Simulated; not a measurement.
**Geometry relaxation of Ge (part 1 of 2)**

System: Ge (Cmmm, 2 atoms in the cell).
Method: DFT PBE, scalar-relativistic, plane waves, PAW, no spin polarisation.

The structure was made by a generator, so it may or may not be a known phase. Figures and captions count atoms from 1; the log counts them from 0 in places.

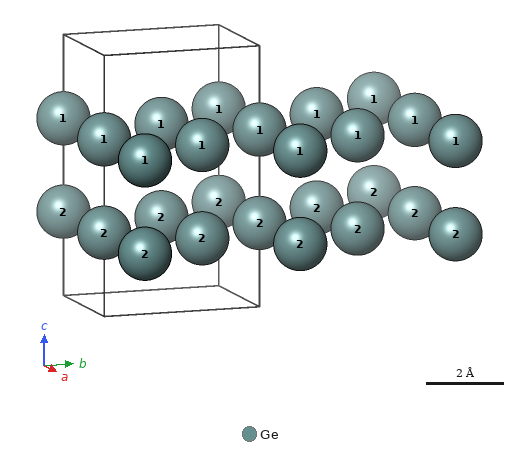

Figure 1. The starting structure (spheres-only view of the cell 2 times as large as that of the calculation, set on its symmetry axes, repeated 2 × 2 × 1, seen slightly off an axis; atoms are numbered from 1 in the order of the input). An atom can appear more than once, as a periodic image.

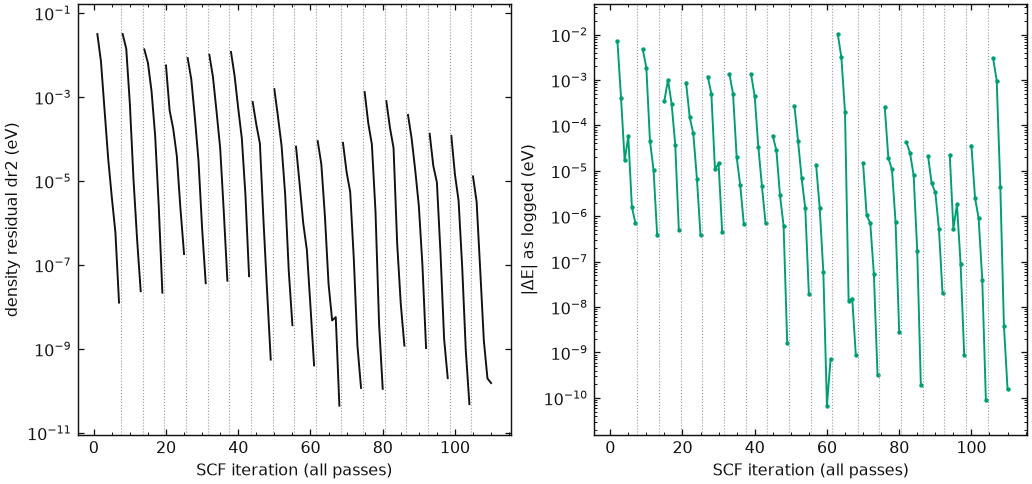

Figure 2. Convergence of the self-consistent field: density residual dr2 and size of the energy change against the SCF iteration. The dotted lines part the SCF passes of the relaxation: geometry steps, rejected trials and re-solves on a re-selected basis. The 18 passes take 6 to 7 iterations each, 110 in all.

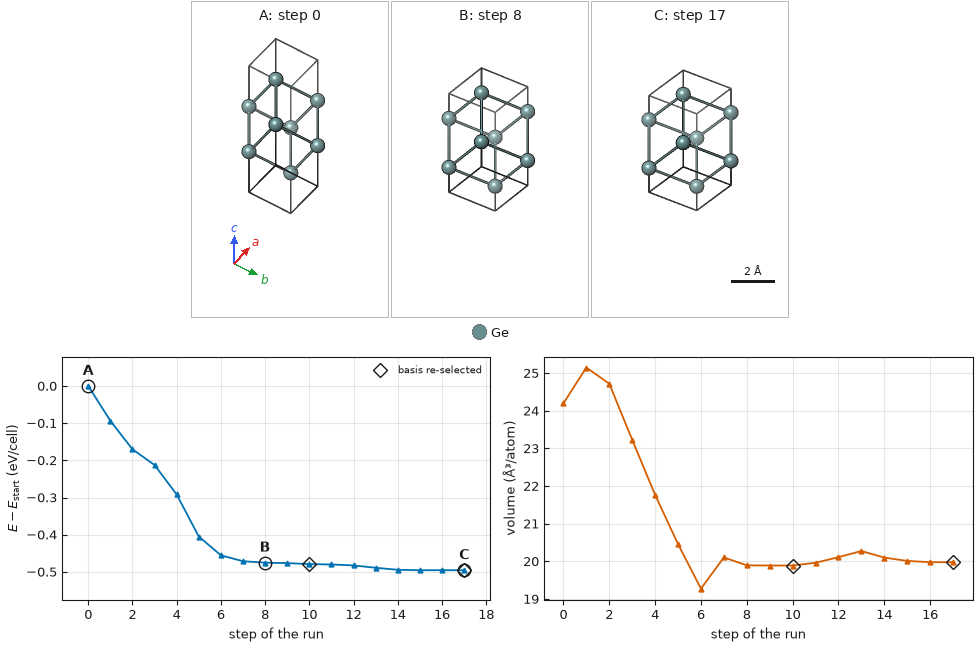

Figure 3. Frames of the relaxation (ball-and-stick view of the cell of the calculation, seen at an oblique angle) above the curves, on which the letters mark them (the first geometry is step 0 here and step 1 in the log).

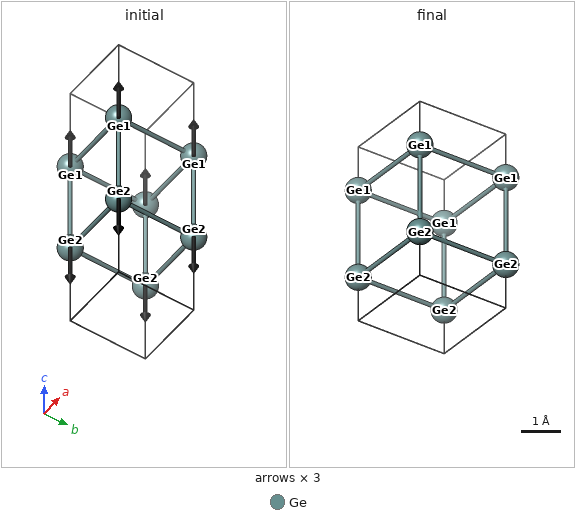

Figure 4. Before (left) and after (right) the relaxation, at one scale (ball-and-stick view of the cell of the calculation, seen at an oblique angle). The black arrows give the displacements (without the part carried along by the change of the cell), magnified 3 times. The largest moves relative to the cell, 0.38 Å, are those of Ge1 and Ge2. The volume changes by −17.4 %, with a = b 2.693 → 2.743 Å (+1.8 %), c 6.942 → 5.312 Å (−23.5 %), γ 106.0° → 90.2°. Among the contacts that change: Ge1–Ge2 4.460 → 2.660 Å, Ge1–Ge1 2.693 → 2.743 Å. New near contacts form: Ge1–Ge2 (4.46 → 2.66 Å). Among the angles that change: Ge2–Ge2–Ge2 74.0° → 89.8°, Ge2–Ge2–Ge2 106.0° → 90.2°. The space group, which depends on the tolerance, stays Cmmm (No. 65). Over 15 geometry steps the energy falls by 0.495 eV per cell of the calculation. The largest force component goes from 0.59 to 0.021 eV/Å. The pressure goes from 3.93 to −0.02 GPa. 1 further SCF at an unchanged geometry re-selected the plane-wave basis for the new cell. The energy change given includes the shifts at the re-selections in mid-walk, which come without any move. A last SCF at the same geometry on a re-selected plane-wave basis shifts the energy by −0.1 meV per cell of the calculation. (Atoms are counted from 1 in the order of the input.)

These pictures come from the run below.

### The input
```yaml
crystal:
  lattice:
    - [1.62047217, -2.1509073, 0.0]
    - [1.62047217, 2.1509073, 0.0]
    - [0.0, 0.0, 6.94232388]
  atoms:
    - { symbol: Ge, position: [0.0, 0.0, 0.67879312] }
    - { symbol: Ge, position: [0.0, 0.0, 0.32120688] }
basis:
  ecutwfc: 420
kpoints:
  mp_grid: { grid: [6, 6, 4] }
hamiltonian:
  xc: pbe
scf:
  occupations: { method: gaussian, width: 0.1 }
  lower_state_search: "off"
output:
  forces: true
  stress: true
  eigenvalues: true
relax:
  adjacent_minimum: "off"
  f_tol: 0.04
  max_steps: 70
  cell: { stress_tol: 0.4 }
```

Launched with:
```bash
dft run input.yaml --threads 1 --pin off --max-ram 2560MiB --backend cpu --events-out ev --progress --plain --runs-dir out
```

### Log
```
Engine: dft, x86_64-unknown-linux-gnu
Pseudopotentials: kind: paw
Pseudopotential: Ge, paw, valence charge 14, recommended cutoff 420 eV (normal), Ge.paw
Functional definition: PBE
  parameter kappa = 0.804
  parameter beta = 0.06672455060314922
  exchange = pbe_x(kappa = kappa, mu = beta*pi^2/3)
  correlation = pbe_c(beta = beta)
Crystal: 2 atoms, lattice volume = 48.395 Å³
Basis set: ecut = 420 eV, 969 PW (Γ), exchange–correlation on 40×40×96 points (8 copies of the dense FFT grid, shifted against one another)
Bands: 18, of which v1, the nominal top of the filled ones, is band 14 counted from 1 (13 counted from 0)
Symmetry: 8 space group operations
Space group: Cmmm (ITA 65), of the structure as read, at distance tolerance 3.6e-5 Å
k-points: 39 of 144
Non-local potential: Ge, projectors of the file, l = 0: 2, l = 1: 2, l = 2: 3, l = 3: 1
PAW form: soft (Blöchl's): semilocal exchange-correlation on the pseudo side does not see the compensation charge
PAW one-centre angular grid: Ge, 590 points (default); XC on 64 Gauss nodes
Initial density: superposition of atomic densities (neutral atoms: chi_scale 0, normalization atom), corrected by the library's trained network
Initial wavefunctions: pseudopotential atomic-orbital guess
Functional: x = pbe(κ = 0.804, μ = 0.2195149727645171), c = pbe(β = 0.06672455060314922)
SCF iter   1: F=—  HF=-8588.964571 eV  |F-HF|=—  |Δ(HF+E_count)|=         —  Δρ=4.50e-3  dr2=3.17e-2  ethr=1.77e-3  ⟨swp⟩=5.4  Hψ=3089  notcnv=0
preconditioner: auto → LDOS  [insulator: Δε(μ)=0.193 eV  Ē_g=23.184 eV  σ=0.100 eV  W_gap=0.61  n_scr=8 (ndim 8)  ℏωp=28.2 eV  f_vac=0.176  D(μ)=1.53/eV (n_scr^D=4)  ε∞_Penn≈2.5  β→1.0]
SCF iter   2: F=—  HF=-8588.957485 eV  |F-HF|=—  |Δ(HF+E_count)|=   7.09e-3  Δρ=3.03e-3  dr2=7.06e-3  ethr=1.13e-4  ⟨swp⟩=2.8  Hψ=1614  notcnv=0  defer=13
SCF iter   3: F=—  HF=-8588.957087 eV  |F-HF|=—  |Δ(HF+E_count)|=   3.99e-4  Δρ=6.62e-4  dr2=4.83e-4  ethr=2.52e-5  ⟨swp⟩=2.8  Hψ=1366  notcnv=0  defer=13
SCF iter   4: F=—  HF=-8588.957070 eV  |F-HF|=—  |Δ(HF+E_count)|=   1.69e-5  Δρ=2.23e-4  dr2=3.40e-5  ethr=1.72e-6  ⟨swp⟩=2.9  Hψ=1233  notcnv=0  defer=13
SCF iter   5: F=—  HF=-8588.957012 eV  |F-HF|=—  |Δ(HF+E_count)|=   5.74e-5  Δρ=1.21e-4  dr2=4.11e-6  ethr=1.22e-7  ⟨swp⟩=2.0  Hψ=1232  notcnv=0  defer=12
SCF iter   6: F=—  HF=-8588.957011 eV  |F-HF|=—  |Δ(HF+E_count)|=   1.60e-6  Δρ=3.80e-5  dr2=5.96e-7  ethr=1.47e-8  ⟨swp⟩=2.0  Hψ=1230  notcnv=0  defer=12
SCF iter   7: F=-8588.957012 eV  HF=-8588.957012 eV  |F-HF|=7.21e-9  |Δ(HF+E_count)|=   6.92e-7  Δρ=5.48e-6  dr2=1.27e-8  ethr=3.57e-10  ⟨swp⟩=6.9  Hψ=2870  notcnv=0
SCF 1 converged in 7 iterations: F = -8588.957012 eV  dr2 = 1.27e-8
  greatest PAW one-centre occupation: 0.998 electrons in one spin orbital (limit 2), on the Ge atom at site 1 (counted from 0), in its partial waves of l = 2
relax step   1: F+E_penalty+E_count = -8588.95701159 eV  Δ(F+E_penalty+E_count) = +0.000e0 eV  max|allowed force component| = 5.927e-1 eV/Å  Δτ_max = 0.0000 Å  P = +3.932 GPa  Ω = 48.395 Å³  (7 SCF iters, dr2 threshold 1.00e-7 eV, accepted)
Crystal: 2 atoms, lattice volume = 50.294 Å³
Basis set: ecut = 420 eV, 1009 PW (Γ), exchange–correlation on 40×40×96 points (8 copies of the dense FFT grid, shifted against one another)
Initial density: handed on by an earlier stage of this run
Initial wavefunctions: those handed on with the density
iter 1 solved again at ethr=1.14e-4 eV; its pass at ethr=3.10e-3 eV (dr2=3.19e-2 eV) is discarded
SCF iter   1: F=—  HF=-8589.057388 eV  |F-HF|=—  |Δ(HF+E_count)|=         —  Δρ=3.67e-3  dr2=3.18e-2  ethr=1.14e-4  ⟨swp⟩=1.0  Hψ=3984  notcnv=0
preconditioner: auto → LDOS  [metal: Δε(μ)=0.088 eV  Ē_g=22.923 eV  σ=0.100 eV  W_gap=0.45  n_scr=8 (ndim 8)  ℏωp=27.7 eV  f_vac=0.161  D(μ)=1.57/eV (n_scr^D=8)  β→1.0]
SCF iter   2: F=—  HF=-8589.052622 eV  |F-HF|=—  |Δ(HF+E_count)|=   4.77e-3  Δρ=3.68e-3  dr2=1.42e-2  ethr=1.14e-4  ⟨swp⟩=3.0  Hψ=1442  notcnv=0
SCF iter   3: F=—  HF=-8589.050751 eV  |F-HF|=—  |Δ(HF+E_count)|=   1.87e-3  Δρ=5.97e-4  dr2=6.88e-4  ethr=5.08e-5  ⟨swp⟩=3.0  Hψ=1399  notcnv=0
SCF iter   4: F=—  HF=-8589.050705 eV  |F-HF|=—  |Δ(HF+E_count)|=   4.64e-5  Δρ=1.03e-4  dr2=1.11e-5  ethr=2.46e-6  ⟨swp⟩=1.8  Hψ=773  notcnv=0
SCF iter   5: F=—  HF=-8589.050715 eV  |F-HF|=—  |Δ(HF+E_count)|=   1.03e-5  Δρ=3.43e-5  dr2=4.10e-7  ethr=3.98e-8  ⟨swp⟩=2.4  Hψ=1231  notcnv=0
SCF iter   6: F=-8589.050715 eV  HF=-8589.050715 eV  |F-HF|=1.38e-8  |Δ(HF+E_count)|=   3.85e-7  Δρ=1.08e-5  dr2=2.38e-8  ethr=7.14e-10  ⟨swp⟩=5.5  Hψ=3191  notcnv=0
SCF 2 converged in 6 iterations: F = -8589.050715 eV  dr2 = 2.38e-8
[... from here on the iterations of each SCF are left out, up to the last one ...]
relax step   2: F+E_penalty+E_count = -8589.05071458 eV  Δ(F+E_penalty+E_count) = -9.370e-2 eV  max|allowed force component| = 4.530e-1 eV/Å  Δτ_max = 0.0494 Å  P = +0.062 GPa  Ω = 50.294 Å³  energy of the carried Pulay correction = -3.008e-4 eV  (6 SCF iters, dr2 threshold 2.00e-7 eV, accepted)
Crystal: 2 atoms, lattice volume = 49.436 Å³
Basis set: ecut = 420 eV, 973 PW (Γ), exchange–correlation on 40×40×96 points (8 copies of the dense FFT grid, shifted against one another)
preconditioner: auto → LDOS  [metal: Δε(μ)=0.090 eV  Ē_g=22.875 eV  σ=0.100 eV  W_gap=0.47  n_scr=8 (ndim 8)  ℏωp=27.9 eV  f_vac=0.095  D(μ)=0.67/eV (n_scr^D=2)  β→1.0]
the search or the solves at the SCF's close seem to have found levels that the self-consistency loop had missed (the run counts 1). By its estimate they hold under 1e-12 electrons; where the run keeps them, the occupations were computed again with them
SCF 3 converged in 6 iterations: F = -8589.127263 eV  dr2 = 2.19e-8
relax step   3: F+E_penalty+E_count = -8589.12726294 eV  Δ(F+E_penalty+E_count) = -7.655e-2 eV  max|allowed force component| = 1.782e-1 eV/Å  Δτ_max = 0.1079 Å  P = -2.573 GPa  Ω = 49.436 Å³  energy of the carried Pulay correction = -1.664e-4 eV  (6 SCF iters, dr2 threshold 2.00e-7 eV, accepted)
Crystal: 2 atoms, lattice volume = 46.456 Å³
Basis set: ecut = 420 eV, 913 PW (Γ), exchange–correlation on 40×40×96 points (8 copies of the dense FFT grid, shifted against one another)
preconditioner: auto → LDOS  [insulator: Δε(μ)=0.135 eV  Ē_g=23.070 eV  σ=0.100 eV  W_gap=0.59  n_scr=8 (ndim 8)  ℏωp=28.8 eV  f_vac=0.033  D(μ)=1.79/eV (n_scr^D=16)  ε∞_Penn≈2.6  β→1.0]
SCF 4 converged in 6 iterations: F = -8589.169569 eV  dr2 = 1.83e-7
relax step   4: F+E_penalty+E_count = -8589.16956859 eV  Δ(F+E_penalty+E_count) = -4.231e-2 eV  max|allowed force component| = 7.623e-2 eV/Å  Δτ_max = 0.0655 Å  P = -2.112 GPa  Ω = 46.456 Å³  energy of the carried Pulay correction = +3.195e-4 eV  (6 SCF iters, dr2 threshold 2.00e-7 eV, accepted)
Crystal: 2 atoms, lattice volume = 43.526 Å³
Basis set: ecut = 420 eV, 865 PW (Γ), exchange–correlation on 40×40×96 points (8 copies of the dense FFT grid, shifted against one another)
preconditioner: auto → none  [metal: Δε(μ)=0.032 eV  Ē_g=23.233 eV  σ=0.100 eV  W_gap=0.18  n_scr=8 (ndim 8)  ℏωp=29.8 eV  f_vac=0.008  D(μ)=1.46/eV (n_scr^D=8)]
SCF 5 converged in 6 iterations: F = -8589.248844 eV  dr2 = 3.68e-8
relax step   5: F+E_penalty+E_count = -8589.24884428 eV  Δ(F+E_penalty+E_count) = -7.928e-2 eV  max|allowed force component| = 2.458e-1 eV/Å  Δτ_max = 0.0588 Å  P = -1.030 GPa  Ω = 43.526 Å³  energy of the carried Pulay correction = +8.281e-4 eV  (6 SCF iters, dr2 threshold 2.00e-7 eV, accepted)
Crystal: 2 atoms, lattice volume = 40.916 Å³
Basis set: ecut = 420 eV, 829 PW (Γ), exchange–correlation on 40×40×96 points (8 copies of the dense FFT grid, shifted against one another)
preconditioner: auto → none  [insulator: Δε(μ)=0.183 eV  Ē_g=23.405 eV  σ=0.100 eV  W_gap=0.72  n_scr=8 (ndim 8)  ℏωp=30.7 eV  f_vac=0.000  D(μ)=1.01/eV (n_scr^D=2)  ε∞_Penn≈2.7]
SCF 6 converged in 6 iterations: F = -8589.362028 eV  dr2 = 4.23e-8
relax step   6: F+E_penalty+E_count = -8589.36202829 eV  Δ(F+E_penalty+E_count) = -1.132e-1 eV  max|allowed force component| = 3.900e-1 eV/Å  Δτ_max = 0.0822 Å  P = -0.039 GPa  Ω = 40.916 Å³  energy of the carried Pulay correction = +1.309e-3 eV  (6 SCF iters, dr2 threshold 2.00e-7 eV, accepted)
Crystal: 2 atoms, lattice volume = 38.547 Å³
Basis set: ecut = 420 eV, 745 PW (Γ), exchange–correlation on 40×40×96 points (8 copies of the dense FFT grid, shifted against one another)
preconditioner: auto → none  [metal: Δε(μ)=0.076 eV  Ē_g=23.628 eV  σ=0.100 eV  W_gap=0.41  n_scr=8 (ndim 8)  ℏωp=31.6 eV  f_vac=0.000  D(μ)=1.60/eV (n_scr^D=16)]
SCF 7 converged in 6 iterations: F = -8589.412491 eV  dr2 = 5.40e-8
relax step   7: F+E_penalty+E_count = -8589.41249050 eV  Δ(F+E_penalty+E_count) = -5.046e-2 eV  max|allowed force component| = 1.728e-1 eV/Å  Δτ_max = 0.0915 Å  P = +2.614 GPa  Ω = 38.547 Å³  energy of the carried Pulay correction = +1.771e-3 eV  (6 SCF iters, dr2 threshold 2.00e-7 eV, accepted)
Crystal: 2 atoms, lattice volume = 40.206 Å³
Basis set: ecut = 420 eV, 795 PW (Γ), exchange–correlation on 40×40×96 points (8 copies of the dense FFT grid, shifted against one another)
preconditioner: auto → none  [insulator: Δε(μ)=0.112 eV  Ē_g=23.452 eV  σ=0.100 eV  W_gap=0.53  n_scr=8 (ndim 8)  ℏωp=31.0 eV  f_vac=0.000  D(μ)=1.36/eV (n_scr^D=8)  ε∞_Penn≈2.7]
SCF 8 converged in 6 iterations: F = -8589.428427 eV  dr2 = 5.58e-10
relax step   8: F+E_penalty+E_count = -8589.42842695 eV  Δ(F+E_penalty+E_count) = -1.594e-2 eV  max|allowed force component| = 3.043e-2 eV/Å  Δτ_max = 0.0100 Å  P = -0.614 GPa  Ω = 40.206 Å³  energy of the carried Pulay correction = +1.445e-3 eV  (6 SCF iters, dr2 threshold 2.00e-7 eV, accepted)
Crystal: 2 atoms, lattice volume = 39.786 Å³
Basis set: ecut = 420 eV, 779 PW (Γ), exchange–correlation on 40×40×96 points (8 copies of the dense FFT grid, shifted against one another)
preconditioner: auto → none  [metal: Δε(μ)=0.036 eV  Ē_g=23.517 eV  σ=0.100 eV  W_gap=0.20  n_scr=8 (ndim 8)  ℏωp=31.2 eV  f_vac=0.000  D(μ)=1.78/eV (n_scr^D=16)]
SCF 9 converged in 6 iterations: F = -8589.432334 eV  dr2 = 3.68e-9
relax step   9: F+E_penalty+E_count = -8589.43233417 eV  Δ(F+E_penalty+E_count) = -3.907e-3 eV  max|allowed force component| = 5.037e-5 eV/Å  Δτ_max = 0.0154 Å  P = -0.025 GPa  Ω = 39.786 Å³  energy of the carried Pulay correction = +1.527e-3 eV  (6 SCF iters, dr2 threshold 2.00e-7 eV, accepted)
Crystal: 2 atoms, lattice volume = 39.777 Å³
Basis set: ecut = 420 eV, 787 PW (Γ), exchange–correlation on 40×40×96 points (8 copies of the dense FFT grid, shifted against one another)
preconditioner: auto → none  [metal: Δε(μ)=0.037 eV  Ē_g=23.510 eV  σ=0.100 eV  W_gap=0.20  n_scr=8 (ndim 8)  ℏωp=31.2 eV  f_vac=0.000  D(μ)=1.84/eV (n_scr^D=16)]
SCF 10 converged in 6 iterations: F = -8589.433516 eV  dr2 = 4.06e-10
relax step  10: F+E_penalty+E_count = -8589.43351596 eV  Δ(F+E_penalty+E_count) = -1.182e-3 eV  max|allowed force component| = 6.197e-3 eV/Å  Δτ_max = 0.0004 Å  P = +0.078 GPa  Ω = 39.777 Å³  energy of the carried Pulay correction = +1.528e-3 eV  (6 SCF iters, dr2 threshold 2.00e-7 eV, accepted)
Basis set: ecut = 420 eV, 787 PW (Γ), exchange–correlation on 40×40×80 points (8 copies of the dense FFT grid, shifted against one another)
Initial wavefunctions: pseudopotential atomic-orbital guess (no wavefunctions were taken with the density)
preconditioner: auto → none  [metal: Δε(μ)=0.032 eV  Ē_g=23.509 eV  σ=0.100 eV  W_gap=0.18  n_scr=8 (ndim 8)  ℏωp=31.2 eV  f_vac=0.000  D(μ)=1.82/eV (n_scr^D=16)]
SCF 11 converged in 7 iterations: F = -8589.436179 eV  dr2 = 4.46e-11
```

Cost: the PBE cell relaxation behind this (2 atoms in its input) needed 64 s on one thread of Intel Xeon at 2.5 GHz (Skylake/Cascade Lake), with a peak memory of 0.37 GiB. The host was shared, and the program was a development build.
